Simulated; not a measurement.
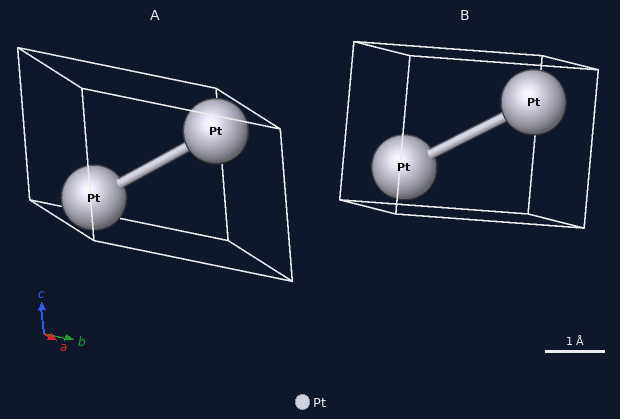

Two geometries of solid Pt (built on the Bi_12 type) (coarse preliminary run), drawn at one scale. One is the start of a relaxation, the other its converged end. Style: ball-and-stick. Shown: the cell of the calculation, slightly off an axis.

These are results of DFT PBE, scalar-relativistic, plane waves, PAW, not measurements. Settings: plane-wave cutoff 420 eV; k-point mesh 6 × 6 × 8; occupations gaussian; smearing width 0.1 eV; no spin polarisation; cell and atoms relaxed; force threshold 0.04 eV/Å; at most 70 steps.

Q: Which of the two is the end point?

A: Structure B is the relaxed one. Case: Bi type (C2/m, No. 12). The largest moves relative to the cell, 0.28 Å, are those of Pt atoms. The drawn cell changes as follows: a = b 3.610 → 3.398 Å (−5.9 %), c 2.634 → 2.740 Å (+4.0 %), α 104.9° → 90.0°, β 104.9° → 90.0°, γ 85.0° → 90.0°; the volume changes by −1.3 %. Some distances before and after: Pt–Pt 3.751 → 2.766 Å, Pt–Pt 3.064 → 2.766 Å, Pt–Pt 2.518 → 2.766 Å, Pt–Pt 3.008 → 2.766 Å. The space group (tolerance 0.01 Å) goes from C2/m (No. 12) to I4/mmm (No. 139). After 10 accepted moves (13 points after the start) the energy has fallen by 0.631 eV per cell of the calculation. Largest force component: 0.72 eV/Å at the start, 0.00013 eV/Å at the end. The pressure goes from 15.36 to 0.00 GPa. The line search rejected the trial step at point 7 of the run, counted from 0. At 2 points the geometry stayed and the basis and grid were re-selected for the new cell (energy shift of 28.5 meV per cell of the calculation at most each time).

Time and hardware: the PBE cell relaxation behind this (2 atoms in its input) took 29 s (wall time) on one thread (processor not recorded). The program was a development build.
